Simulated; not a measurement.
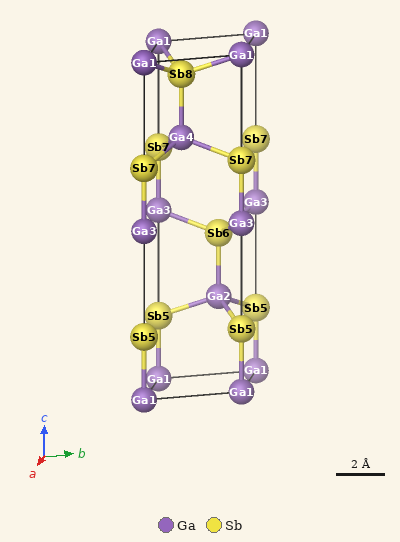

The starting structure (ball-and-stick view of the cell of the calculation, seen at an oblique angle; atoms are numbered from 1 in the order of the input). An atom can appear more than once, as a periodic image. Near neighbours in the periodic cell (some may lie outside the picture): Ga has 4 Sb at 2.68 to 2.70 Å; Sb has 4 Ga at 2.68 to 2.70 Å.

# Geometry relaxation, with input and output: GaSb (part 1 of 2)

System: GaSb (P6₃mc, 8 atoms in the cell).
Method: DFT, r2SCAN, plane waves, PAW, no spin polarisation.

The structure was built on a prototype by a generator. The geometry comes from this level: PBE. Figures and captions count atoms from 1; the log counts them from 0 in places.

**Log**
```
Engine: dft, x86_64-unknown-linux-gnu
Pseudopotentials: kind: paw
Pseudopotential: Ga, paw, valence charge 13, recommended cutoff 500 eV (meta_gga), Ga.paw
Pseudopotential: Sb, paw, valence charge 15, recommended cutoff 500 eV (meta_gga), Sb.paw
Functional definition: r2SCAN
  parameter k0 = 0.174
  parameter k1 = 0.065
  parameter a1 = 4.9479
  exchange = r2scan_x(k0 = k0, k1 = k1, a1 = a1)
  correlation = r2scan_c
Crystal: 8 atoms, lattice volume = 240.120 Å³
Basis set: ecut = 500 eV, 6017 PW (Γ), exchange–correlation on 144×144×432 points (64 copies of the dense FFT grid, shifted against one another)
Bands: 68, of which v1, the nominal top of the filled ones, is band 56 counted from 1 (55 counted from 0)
Symmetry: 12 space group operations
Space group: P63mc (ITA 186), of the structure as read, at distance tolerance 6.2e-5 Å
k-points: 14 of 72
Non-local potential: Ga, projectors of the file, l = 0: 2, l = 1: 2, l = 2: 3, l = 3: 1
Non-local potential: Sb, projectors of the file, l = 0: 2, l = 1: 2, l = 2: 2, l = 3: 2
PAW form: soft (Blöchl's): semilocal exchange-correlation on the pseudo side does not see the compensation charge
PAW frozen core: Ga, regenerated for the run's functional (the file was generated under x = pbe(κ = 0.804, μ = 0.2195149727645171), c = pbe(β = 0.06672455060314922))
PAW frozen core: Sb, regenerated for the run's functional (the file was generated under x = pbe(κ = 0.804, μ = 0.2195149727645171), c = pbe(β = 0.06672455060314922))
PAW one-centre angular grid: Ga, 590 points (default); XC on 160 Gauss nodes
PAW one-centre angular grid: Sb, 590 points (default); XC on 160 Gauss nodes
Initial density: superposition of atomic densities (neutral atoms: chi_scale 0, normalization atom), corrected by the library's trained network
Initial wavefunctions: pseudopotential atomic-orbital guess
Functional: x = r2scan, c = r2scan; τ floored in thin density (d = 2e-4 eV/Å³)
SCF iter   1: F=—  HF=-41159.275831 eV  |F-HF|=—  |Δ(HF+E_count)|=         —  Δρ=7.71e-3  dr2=5.72e-2  dr2_τ=1.09e-2  ethr=1.77e-3  ⟨swp⟩=6.3  Hψ=3633  notcnv=0  defer=1
preconditioner: auto → LDOS  [insulator: Δε(μ)=0.047 eV  Ē_g=14.430 eV  σ=0.020 eV  W_gap=0.51  n_scr=52 (ndim 8)  ℏωp=20.3 eV  f_vac=0.102  D(μ)=0.69/eV (n_scr^D=2)  ε∞_Penn≈3.0  β→1.0]
SCF iter   2: F=—  HF=-41159.371910 eV  |F-HF|=—  |Δ(HF+E_count)|=   9.61e-2  Δρ=6.22e-3  dr2=7.54e-2  dr2_τ=4.59e-4  ethr=5.11e-5  ⟨swp⟩=3.1  Hψ=1783  notcnv=0  defer=82
preconditioner: auto → Resta (q_TF=auto, 2.403 Å⁻¹)  ε∞=3.1  [insulator: Δε(μ)=0.155 eV  Ē_g=14.036 eV  σ=0.020 eV  W_gap=0.96  n_scr=52 (ndim 8)  ℏωp=20.3 eV  f_vac=0.096  D(μ)=0.08/eV (n_scr^D=0)  ε∞_Penn≈3.1  β→0.5]
SCF iter   3: F=—  HF=-41159.298380 eV  |F-HF|=—  |Δ(HF+E_count)|=   7.35e-2  Δρ=1.59e-3  dr2=2.45e-3  dr2_τ=2.99e-5  ethr=5.11e-5  ⟨swp⟩=3.0  Hψ=1531  notcnv=0  defer=82
SCF iter   4: F=—  HF=-41159.299265 eV  |F-HF|=—  |Δ(HF+E_count)|=   8.85e-4  Δρ=2.56e-4  dr2=7.15e-5  dr2_τ=6.62e-6  ethr=2.18e-6  ⟨swp⟩=3.0  Hψ=1683  notcnv=0  defer=82
SCF iter   5: F=—  HF=-41159.299269 eV  |F-HF|=—  |Δ(HF+E_count)|=   4.10e-6  Δρ=4.84e-5  dr2=4.63e-6  dr2_τ=1.01e-7  ethr=6.38e-8  ⟨swp⟩=2.0  Hψ=1654  notcnv=0  defer=82
SCF iter   6: F=—  HF=-41159.299273 eV  |F-HF|=—  |Δ(HF+E_count)|=   4.44e-6  Δρ=1.69e-5  dr2=9.33e-7  dr2_τ=1.61e-8  ethr=4.13e-9  ⟨swp⟩=2.0  Hψ=1374  notcnv=0  defer=82
SCF iter   7: F=—  HF=-41159.299274 eV  |F-HF|=—  |Δ(HF+E_count)|=   6.67e-7  Δρ=1.06e-5  dr2=2.34e-7  dr2_τ=3.19e-9  ethr=8.33e-10  ⟨swp⟩=2.0  Hψ=1375  notcnv=0  defer=82
SCF iter   8: F=-41159.299274 eV  HF=-41159.299274 eV  |F-HF|=9.30e-9  |Δ(HF+E_count)|=   1.73e-7  Δρ=3.08e-6  dr2=1.46e-8  dr2_τ=3.66e-10  ethr=8.93e-11  ⟨swp⟩=8.9  Hψ=6742  notcnv=0
SCF 1 converged in 8 iterations: F = -41159.299274 eV  dr2 = 1.46e-8
  Residual-converged pass: ⟨swp⟩=1.0  Hψ=1008  notcnv=0  max |occ|·‖R‖ = 7.0e-9 eV (tolerance 1.0e-8 eV)  dr2=1.46e-8  dr2_τ=3.66e-10  dr2_onsite=1.63e-9  max |Δocc| = 3.4e-11
  greatest PAW one-centre occupation: 0.994 electrons in one spin orbital (limit 2), on the Ga atom at site 0 (counted from 0), in its partial waves of l = 2
relax step   1: F+E_penalty+E_count = -41159.29927392 eV  Δ(F+E_penalty+E_count) = +0.000e0 eV  max|allowed force component| = 1.360e-2 eV/Å  Δτ_max = 0.0000 Å  P = -1.995 GPa  Ω = 240.120 Å³  (8 SCF iters, dr2 threshold 1.00e-7 eV, accepted)
Crystal: 8 atoms, lattice volume = 223.578 Å³
Basis set: ecut = 500 eV, 5649 PW (Γ), exchange–correlation on 144×144×432 points (64 copies of the dense FFT grid, shifted against one another)
Initial density: handed on by an earlier stage of this run
Initial wavefunctions: those handed on with the density
iter 1 solved again at ethr=1.53e-5 eV; its pass at ethr=3.10e-3 eV (dr2=1.72e-2 eV) is discarded
SCF iter   1: F=—  HF=-41159.120129 eV  |F-HF|=—  |Δ(HF+E_count)|=         —  Δρ=2.16e-3  dr2=1.78e-2  dr2_τ=8.20e-2  ethr=1.53e-5  ⟨swp⟩=3.2  Hψ=4488  notcnv=0
preconditioner: auto → Resta (q_TF=auto, 2.431 Å⁻¹)  ε∞=3.1  [insulator: Δε(μ)=0.522 eV  Ē_g=14.618 eV  σ=0.020 eV  W_gap=1.00  n_scr=52 (ndim 8)  ℏωp=21.1 eV  f_vac=0.064  D(μ)=0.00/eV (n_scr^D=0)  ε∞_Penn≈3.1]
SCF iter   2: F=—  HF=-41159.327726 eV  |F-HF|=—  |Δ(HF+E_count)|=   2.08e-1  Δρ=1.56e-3  dr2=6.33e-3  dr2_τ=4.75e-5  ethr=1.53e-5  ⟨swp⟩=4.8  Hψ=2566  notcnv=0
SCF iter   3: F=—  HF=-41159.329050 eV  |F-HF|=—  |Δ(HF+E_count)|=   1.32e-3  Δρ=6.79e-4  dr2=1.52e-3  dr2_τ=1.92e-5  ethr=5.65e-6  ⟨swp⟩=2.0  Hψ=1613  notcnv=0
SCF iter   4: F=—  HF=-41159.329106 eV  |F-HF|=—  |Δ(HF+E_count)|=   5.66e-5  Δρ=3.89e-4  dr2=1.41e-4  dr2_τ=4.03e-6  ethr=1.35e-6  ⟨swp⟩=2.0  Hψ=1596  notcnv=0
SCF iter   5: F=—  HF=-41159.329035 eV  |F-HF|=—  |Δ(HF+E_count)|=   7.15e-5  Δρ=1.45e-4  dr2=3.23e-5  dr2_τ=1.81e-7  ethr=1.26e-7  ⟨swp⟩=2.0  Hψ=1306  notcnv=0
SCF iter   6: F=-41159.329051 eV  HF=-41159.329051 eV  |F-HF|=2.65e-7  |Δ(HF+E_count)|=   1.56e-5  Δρ=1.14e-5  dr2=2.89e-7  dr2_τ=5.61e-9  ethr=7.14e-10  ⟨swp⟩=7.9  Hψ=6694  notcnv=0
SCF 2 converged in 6 iterations: F = -41159.329051 eV  dr2 = 2.89e-7
  greatest PAW one-centre occupation: 0.993 electrons in one spin orbital (limit 2), on the Ga atom at site 0 (counted from 0), in its partial waves of l = 2
relax step   2: F+E_penalty+E_count = -41159.32905078 eV  Δ(F+E_penalty+E_count) = -2.978e-2 eV  max|allowed force component| = 2.110e-2 eV/Å  Δτ_max = 0.0017 Å  P = +1.740 GPa  Ω = 223.578 Å³  energy of the carried Pulay correction = +3.007e-3 eV  (6 SCF iters, dr2 threshold 8.00e-7 eV, accepted)
Crystal: 8 atoms, lattice volume = 230.991 Å³
Basis set: ecut = 500 eV, 5841 PW (Γ), exchange–correlation on 144×144×432 points (64 copies of the dense FFT grid, shifted against one another)
iter 1 solved again at ethr=3.40e-6 eV; its pass at ethr=3.10e-3 eV (dr2=3.81e-3 eV) is discarded
SCF iter   1: F=—  HF=-41159.306548 eV  |F-HF|=—  |Δ(HF+E_count)|=         —  Δρ=1.02e-3  dr2=3.98e-3  dr2_τ=1.83e-2  ethr=3.40e-6  ⟨swp⟩=2.9  Hψ=4370  notcnv=0
preconditioner: auto → Resta (q_TF=auto, 2.418 Å⁻¹)  ε∞=3.1  [insulator: Δε(μ)=0.458 eV  Ē_g=14.427 eV  σ=0.020 eV  W_gap=1.00  n_scr=52 (ndim 8)  ℏωp=20.7 eV  f_vac=0.093  D(μ)=0.00/eV (n_scr^D=0)  ε∞_Penn≈3.1]
SCF iter   2: F=—  HF=-41159.363401 eV  |F-HF|=—  |Δ(HF+E_count)|=   5.69e-2  Δρ=7.33e-4  dr2=1.50e-3  dr2_τ=1.02e-5  ethr=3.40e-6  ⟨swp⟩=4.2  Hψ=2551  notcnv=0
SCF iter   3: F=—  HF=-41159.363651 eV  |F-HF|=—  |Δ(HF+E_count)|=   2.51e-4  Δρ=2.89e-4  dr2=3.13e-4  dr2_τ=4.03e-6  ethr=1.34e-6  ⟨swp⟩=2.0  Hψ=1456  notcnv=0
SCF iter   4: F=—  HF=-41159.363686 eV  |F-HF|=—  |Δ(HF+E_count)|=   3.52e-5  Δρ=1.89e-4  dr2=3.40e-5  dr2_τ=7.55e-7  ethr=2.79e-7  ⟨swp⟩=2.0  Hψ=1456  notcnv=0
SCF iter   5: F=—  HF=-41159.363666 eV  |F-HF|=—  |Δ(HF+E_count)|=   2.03e-5  Δρ=6.98e-5  dr2=8.04e-6  dr2_τ=5.06e-8  ethr=3.03e-8  ⟨swp⟩=2.0  Hψ=1344  notcnv=0
SCF iter   6: F=-41159.363671 eV  HF=-41159.363671 eV  |F-HF|=9.68e-9  |Δ(HF+E_count)|=   4.88e-6  Δρ=6.27e-6  dr2=1.22e-7  dr2_τ=5.75e-9  ethr=7.14e-10  ⟨swp⟩=7.6  Hψ=6506  notcnv=0
SCF 3 converged in 6 iterations: F = -41159.363671 eV  dr2 = 1.22e-7
relax step   3: F+E_penalty+E_count = -41159.36367104 eV  Δ(F+E_penalty+E_count) = -3.462e-2 eV  max|allowed force component| = 5.375e-3 eV/Å  Δτ_max = 0.0019 Å  P = -0.129 GPa  Ω = 230.991 Å³  energy of the carried Pulay correction = +1.633e-3 eV  (6 SCF iters, dr2 threshold 8.00e-7 eV, accepted)
Crystal: 8 atoms, lattice volume = 230.453 Å³
Basis set: ecut = 500 eV, 5805 PW (Γ), exchange–correlation on 144×144×432 points (64 copies of the dense FFT grid, shifted against one another)
iter 1 solved again at ethr=3.17e-8 eV; its pass at ethr=3.10e-3 eV (dr2=3.55e-5 eV) is discarded
SCF iter   1: F=—  HF=-41159.363703 eV  |F-HF|=—  |Δ(HF+E_count)|=         —  Δρ=8.38e-5  dr2=2.14e-5  dr2_τ=1.11e-4  ethr=3.17e-8  ⟨swp⟩=3.0  Hψ=3873  notcnv=0
preconditioner: auto → Resta (q_TF=auto, 2.419 Å⁻¹)  ε∞=3.1  [insulator: Δε(μ)=0.418 eV  Ē_g=14.456 eV  σ=0.020 eV  W_gap=1.00  n_scr=52 (ndim 8)  ℏωp=20.8 eV  f_vac=0.085  D(μ)=0.00/eV (n_scr^D=0)  ε∞_Penn≈3.1]
SCF iter   2: F=—  HF=-41159.363999 eV  |F-HF|=—  |Δ(HF+E_count)|=   2.96e-4  Δρ=5.86e-5  dr2=8.11e-6  dr2_τ=6.00e-8  ethr=1.91e-8  ⟨swp⟩=2.2  Hψ=1844  notcnv=0
SCF iter   3: F=—  HF=-41159.364000 eV  |F-HF|=—  |Δ(HF+E_count)|=   1.33e-6  Δρ=2.51e-5  dr2=1.91e-6  dr2_τ=2.02e-8  ethr=7.24e-9  ⟨swp⟩=2.0  Hψ=1456  notcnv=0
SCF iter   4: F=—  HF=-41159.364001 eV  |F-HF|=—  |Δ(HF+E_count)|=   2.60e-7  Δρ=1.40e-5  dr2=1.96e-7  dr2_τ=4.53e-9  ethr=1.70e-9  ⟨swp⟩=2.0  Hψ=1456  notcnv=0
SCF iter   5: F=-41159.364001 eV  HF=-41159.364001 eV  |F-HF|=9.12e-9  |Δ(HF+E_count)|=   1.51e-7  Δρ=4.51e-6  dr2=3.66e-8  dr2_τ=2.41e-10  ethr=4.42e-11  ⟨swp⟩=8.3  Hψ=6200  notcnv=0
SCF 4 converged in 5 iterations: F = -41159.364001 eV  dr2 = 3.66e-8
  greatest PAW one-centre occupation: 0.993 electrons in one spin orbital (limit 2), on the Ga atom at site 2 (counted from 0), in its partial waves of l = 2
relax step   4: F+E_penalty+E_count = -41159.36400059 eV  Δ(F+E_penalty+E_count) = -3.295e-4 eV  max|allowed force component| = 2.453e-3 eV/Å  Δτ_max = 0.0007 Å  P = -0.004 GPa  Ω = 230.453 Å³  energy of the carried Pulay correction = +1.731e-3 eV  (5 SCF iters, dr2 threshold 4.95e-8 eV, accepted)
Basis set: ecut = 500 eV, 5805 PW (Γ), exchange–correlation on 128×128×432 points (64 copies of the dense FFT grid, shifted against one another)
Initial wavefunctions: pseudopotential atomic-orbital guess (no wavefunctions were taken with the density)
iter 1 solved again at ethr=3.69e-7 eV; its pass at ethr=3.10e-3 eV (dr2=4.13e-4 eV) is discarded
SCF iter   1: F=—  HF=-41159.362364 eV  |F-HF|=—  |Δ(HF+E_count)|=         —  Δρ=4.11e-5  dr2=1.33e-6  dr2_τ=1.13e-6  ethr=3.69e-7  ⟨swp⟩=3.1  Hψ=6277  notcnv=0
preconditioner: auto → Resta (q_TF=auto, 2.419 Å⁻¹)  ε∞=3.1  [insulator: Δε(μ)=0.422 eV  Ē_g=14.454 eV  σ=0.020 eV  W_gap=1.00  n_scr=52 (ndim 8)  ℏωp=20.8 eV  f_vac=0.085  D(μ)=0.00/eV (n_scr^D=0)  ε∞_Penn≈3.1]
SCF iter   2: F=—  HF=-41159.362444 eV  |F-HF|=—  |Δ(HF+E_count)|=   8.02e-5  Δρ=3.11e-5  dr2=9.99e-7  dr2_τ=2.57e-8  ethr=1.19e-9  ⟨swp⟩=2.1  Hψ=1457  notcnv=0
SCF iter   3: F=—  HF=-41159.362445 eV  |F-HF|=—  |Δ(HF+E_count)|=   2.88e-7  Δρ=4.15e-6  dr2=2.54e-8  dr2_τ=3.11e-9  ethr=8.92e-10  ⟨swp⟩=2.0  Hψ=1456  notcnv=0
SCF iter   4: F=—  HF=-41159.362445 eV  |F-HF|=—  |Δ(HF+E_count)|=   7.98e-8  Δρ=1.60e-6  dr2=4.78e-9  dr2_τ=2.52e-11  ethr=2.27e-11  ⟨swp⟩=2.0  Hψ=1456  notcnv=0
SCF iter   5: F=—  HF=-41159.362445 eV  |F-HF|=—  |Δ(HF+E_count)|=   1.95e-9  Δρ=4.75e-7  dr2=2.15e-10  dr2_τ=1.06e-11  ethr=4.27e-12  ⟨swp⟩=2.0  Hψ=1456  notcnv=0
SCF iter   6: F=-41159.362445 eV  HF=-41159.362445 eV  |F-HF|=0.00e0  |Δ(HF+E_count)|=  3.13e-10  Δρ=1.99e-7  dr2=6.08e-11  dr2_τ=1.17e-12  ethr=1.00e-12  ⟨swp⟩=6.1  Hψ=4609  notcnv=0
SCF 5 converged in 6 iterations: F = -41159.362445 eV  dr2 = 6.08e-11
relax step   5: F+E_penalty+E_count = -41159.36244456 eV  Δ(F+E_penalty+E_count) = +1.556e-3 eV  max|allowed force component| = 2.474e-3 eV/Å  Δτ_max = 0.0000 Å  P = -0.011 GPa  Ω = 230.453 Å³  stress off target by 1.08e-2 GPa  SCF on the basis re-selected at this cell (its energy is not comparable with the rows above)  (6 SCF iters)
```

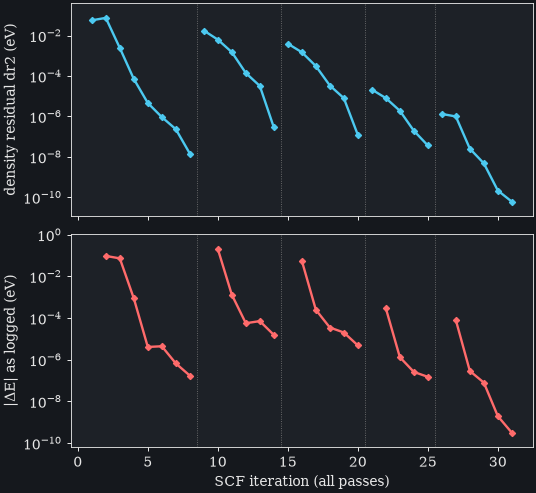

Convergence of the self-consistent field: density residual dr2 and size of the energy change against the SCF iteration. The dotted lines part the SCF passes of the relaxation: geometry steps, rejected trials and re-solves on a re-selected basis. The 5 passes take 5 to 8 iterations each, 31 in all.

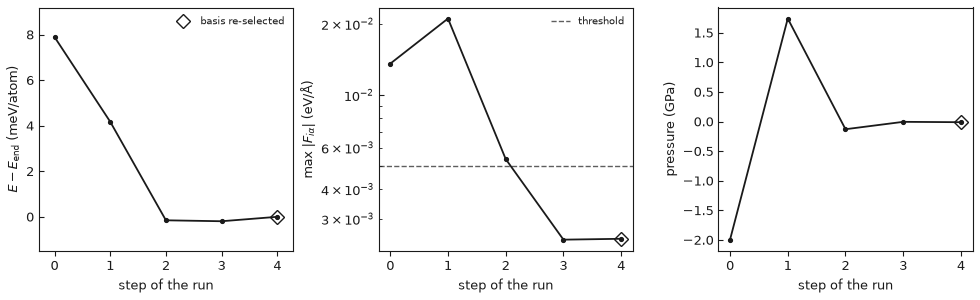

Progress of the relaxation, step by step (the first geometry is step 0 here and step 1 in the log).

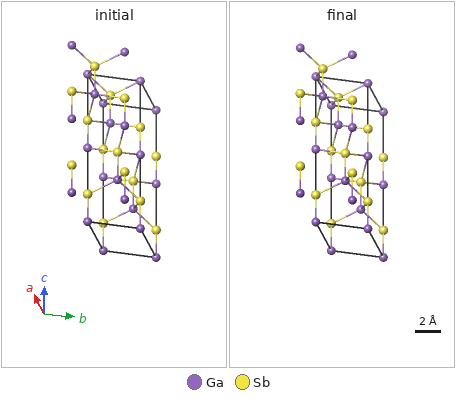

Before (left) and after (right) the relaxation, at one scale (ball-and-stick view of the cell of the calculation, repeated 2 × 1 × 1, seen at an oblique angle). After 3 geometry steps the energy has fallen by 8.1 meV per atom. Largest force component: 0.014 eV/Å at the start, 0.0025 eV/Å at the end. The pressure goes from −1.99 to −0.01 GPa. The atoms keep their places relative to the cell (all moves are under 0.005 Å). Cell: a = b 4.390 → 4.330 Å (−1.4 %), c 14.386 → 14.192 Å (−1.3 %). Volume −4.0 %. Distances before and after: Ga1–Sb8 2.690 → 2.653 Å, Ga2–Sb6 2.704 → 2.669 Å, Ga1–Sb5 2.684 → 2.649 Å. The space group stays P6_3mc (No. 186). A last SCF at the same geometry on a re-selected plane-wave basis shifts the energy by +0.2 meV per atom. (Atoms are counted from 1 in the order of the input.)

```
basis re-selected at this cell: Δ(F+E_penalty+E_count) = +1.556e-3 eV, ΔP = -0.006 GPa vs the last step (what re-selecting the basis moved, of the pressure what is left beyond the Pulay correction that the steps carried, after the strain that the cell walked since its last selection, with what the two solves' SCF thresholds leave and, on support functions, any second-order correction that the steps lacked; it is no measure of the basis error at this ecutwfc). The dense FFT grid was sized anew with the basis: this SCF ran on 32×32×108 points, the steps before it on 36×36×108, so part of this shift can come from that change (see relax.cell in the input reference). This SCF's stress stands 1.08e-2 GPa from its target on what of the cell is left free (relax.cell.stress_tol is 5.00e-2 GPa) and its largest allowed force component is 2.47e-3 eV/Å (relax.f_tol is 5.00e-3 eV/Å): within both
SCF converged after 6 iterations
Free energy (F): -41159.362445 eV
Harris-Foulkes:  -41159.362445 eV  (|F-HF|=0.00e0)
Internal energy: -41159.362444 eV  (E = F + TS)
E sigma→0 (E₀):  -41159.362444 eV
Entropy (-TS):   -0.000000 eV (-0.000 meV/atom)
Fermi energy:    7.706165 eV
--- Per-component energies (eV) ---
  E_band       = -1126.125250
  E_kinetic    = 1285.666848
  E_local      = -15716.219835  (includes V_loc(G=0)·N_el)
  E_nonlocal   = 3161.354370
  E_hartree    = 7241.470170
  E_xc         = -756.833315
  E_vxc        = -646.363549  (∫ρ·V_xc dr)
  E_paw        = -26426.651245  (= ΣΔE_a)
  E_vpaw       = -3733.714630  (= ΣTr[D̂ρ^β])
  E_aug_tail   = -0.000171  (compensation charges beyond the density's cutoff)
  E_vtau       = 40.211798  (kinetic-family band-sum trace: ∫τ·v_τ [+ j·A + Jᵃ·Aᵃ] dr)
  E_ewald      = -9947.561136
  E_core_change = -0.588132  (= ΣΔE_core)
  E_smearing   = -0.000000  (= −TS)
  E_closure    = -0.000000  (closes the sum)
  Σ components = -41159.362445   (vs F -41159.362445, Δ=0.00e0)
--- Forces (eV/Å), atoms counted from 1 ---
  atom   1  Ga     0.00000000     0.00000000     0.00208512
  atom   2  Ga     0.00000000     0.00000000     0.00110638
  atom   3  Ga    -0.00000000    -0.00000000     0.00208512
  atom   4  Ga     0.00000000     0.00000000     0.00110638
  atom   5  Sb     0.00000000     0.00000000    -0.00247361
  atom   6  Sb     0.00000000     0.00000000    -0.00071736
  atom   7  Sb     0.00000000     0.00000000    -0.00247361
  atom   8  Sb     0.00000000     0.00000000    -0.00071736
  max |Σ_I F_I| component: 1.05e-6 eV/Å
--- Stress (GPa, compression-positive) ---
       -0.010822       0.000000       0.000000
        0.000000      -0.010822      -0.000000
        0.000000       0.000000      -0.009900
  P = ⅓ Tr σ = -0.0105 GPa (-0.105 kbar)
--- Band table (eV; the first three rows and the last of 14) ---
```

Cost: the r2SCAN relaxation behind this (8 atoms in its input) took 63 s of wall time on 2 threads of AMD EPYC 7R13 (Zen 3), with a peak memory of 1.4 GiB. Command: `dft run input.yaml --threads 2 --pin off --max-ram 20275MiB --backend cpu --events-out ev --progress --plain --runs-dir out`. The host was shared with other jobs. The program was a development build.
